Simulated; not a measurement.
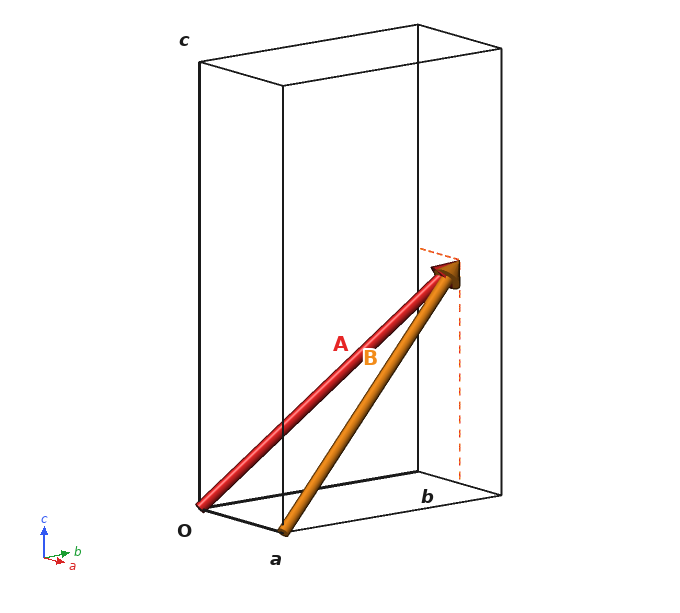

Each arrow starts at a corner of the unit cell and ends on its surface; where a tip isn't a corner, dashed lines run from it parallel to the axes. Crystal: W, the end point of a relaxation with the program, DFT, BLYP, plane waves (420 eV) with PAW, scalar-relativistic; the starting structure was generated, so it need not be a known form of this composition. The drawing is computed from the coordinates (standard cell, symmetry found to 0.002 Å).

a = 2.722 Å, b = 5.493 Å, c = 9.131 Å, α = 90.00°, β = 90.00°, γ = 90.00°.

Question: Give [uvw] of each arrow.

Answer: Arrow A runs from (0, 0, 0) to (1/2, 1, 1/2), so [1 2 1]; Arrow B runs from (1, 0, 0) to (1/2, 1, 1/2), so [−1 2 1].

Question: How long is the vector ua + vb + wc in each case, and what angles do the directions make?

Answer: A 14.543 Å; B 14.543 Å. A–B: 21.6°.

Question: In Fddd (No. 70, origin choice 1), how many directions are equivalent to A (Laue class mmm, both senses counted)?

Answer: 8.

Cost: the BLYP relaxation behind this (2 atoms in its input) took 79 s on 2 threads of Intel Xeon 6975P-C (Granite Rapids). Command: `dft run input.yaml --threads 2 --pin off --max-ram 5120MiB --backend cpu --events-out ev --progress --plain --runs-dir out`. The host was shared, and the program was a development build.
